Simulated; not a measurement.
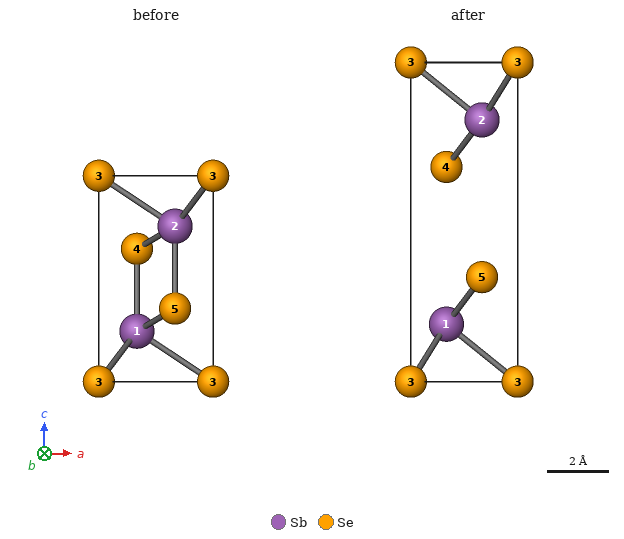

The structure of a crystal of Sb2Se3 (a generated structure, set up in P-3m1) before (left) and after (right) a relaxation, at one scale.

Style: ball-and-stick. Shown: the cell of the calculation, along the b axis.

Case: cell and atoms relaxed from a first guess.

The calculation used DFT, PBE, PAW with the program's default frozen-core files, scalar-relativistic. Set-up: plane-wave cutoff 420 eV; k-point mesh 8 × 8 × 5; occupations fermi dirac; smearing width 0.03 eV; no spin polarisation; cell and atoms relaxed; force threshold 0.005 eV/Å; at most 80 steps.

### Describe what moved and what it gained.

The energy falls by 505 meV per atom in 21 accepted moves (26 points after the start). Largest force component: 1.8 eV/Å at the start, 0.00017 eV/Å at the end. Pressure: 19.61 GPa at the start and 0.00 GPa at the end. The line search rejected the trial steps at points 9, 18 of the run, counted from 0. The SCF was repeated 3 times at an unchanged geometry on a basis and grid sized afresh for the cell, which shifted the energy by 36.9 meV per atom at most. The largest moves relative to the cell, 0.69 Å, are those of Sb1 and Sb2. Sb2 goes along +c. Largest moves by element: Sb 0.69 Å, Se 0.29 Å. The volume changes by +35.3 %, with a = b 4.356 → 4.069 Å (−6.6 %), c 6.796 → 10.535 Å (+55.0 %). Near-neighbour distances that change, for instance: Sb1–Se4 2.718 → 5.190 Å, Se4–Se5 3.195 → 4.330 Å, Sb1–Se5 2.624 → 2.816 Å. Near contacts open: Sb1–Se4 (2.72 → 5.19 Å), Sb2–Se5 (2.72 → 5.19 Å). Bond angles that change, for instance: Se5–Sb1–Se5 112.2° → 92.5°, Sb1–Se5–Sb1 112.2° → 92.5°, Se3–Sb1–Se5 76.0° → 91.2°. The space group stays P-3m1 (No. 164).

Cost: the run behind this (5 atoms in its input) took 2.8 min (wall time) on 2 threads of Arm Neoverse V2, with a peak memory of 0.56 GiB. Launch command: `dft run input.yaml --threads 2 --pin off --max-ram 5120MiB --backend cpu --events-out ev --progress --plain --runs-dir out`. The host was shared with other jobs. The program was a development build.
